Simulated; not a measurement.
Structure of GaSb:

```cif
data_structure
_symmetry_space_group_name_H-M 'P 1'
_symmetry_Int_Tables_number 1
_cell_length_a 6.2141
_cell_length_b 6.2141
_cell_length_c 6.2141
_cell_angle_alpha 90.000
_cell_angle_beta 90.000
_cell_angle_gamma 90.000
_cell_volume 239.96
loop_
_atom_site_label
_atom_site_type_symbol
_atom_site_fract_x
_atom_site_fract_y
_atom_site_fract_z
_atom_site_occupancy
Ga1 Ga 0.50000 0.50000 0.50000 1
Sb1 Sb 0.75000 0.25000 0.75000 1
Ga2 Ga 0.50000 0.00000 0.00000 1
Sb2 Sb 0.75000 0.75000 0.25000 1
Ga3 Ga 0.00000 0.50000 0.00000 1
Sb3 Sb 0.25000 0.25000 0.25000 1
Ga4 Ga 0.00000 0.00000 0.50000 1
Sb4 Sb 0.25000 0.75000 0.75000 1
```

It is based on the geometry relaxed with DFT PBE, scalar-relativistic, plane waves, PAW; the starting structure was generated, so it need not be a known form of this composition.

Q: Predict radii and indices of the first 7 visible rings (3 % of the strongest or more) for 100 kV electrons.

A:
```csv
ring,radius,d (Å),hkl
1,2.79 nm⁻¹,3.59,111
2,3.22 nm⁻¹,3.11,200
3,4.55 nm⁻¹,2.20,220
4,5.34 nm⁻¹,1.874,311
5,6.44 nm⁻¹,1.554,400
6,7.01 nm⁻¹,1.426,331
7,7.88 nm⁻¹,1.268,422
```

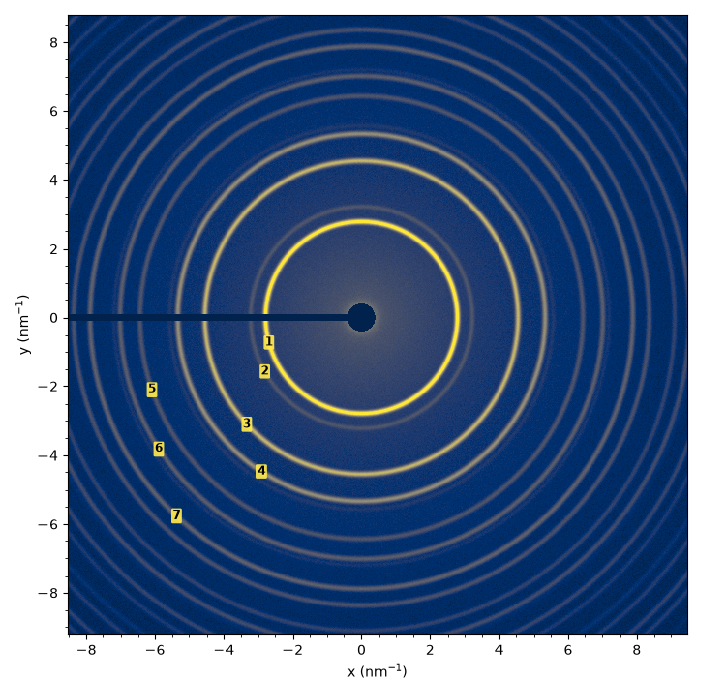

Simulated electron diffraction rings at 100 kV (λ = 0.0370 Å), scale in nm⁻¹ (radius = 1/d), for a fine-grained powder without texture. Kinematic intensities with B = 0.5 Å² for all atoms, without multiple scattering; brightness goes as intensity to the power 0.5, clipped at the top, with counting noise. Reflections closer than the ring width show as one ring. The numbers mark the rings of the table.

Run time: the PBE cell relaxation behind this (6 atoms in its input) took 4.2 min of wall time on one thread of Arm Neoverse V1, with a peak memory of 0.7 GiB. The command was `dft run input.yaml --threads 1 --pin off --max-ram 2560MiB --backend cpu --events-out ev --progress --plain --runs-dir out`. The host was shared with other jobs. The program was a development build.
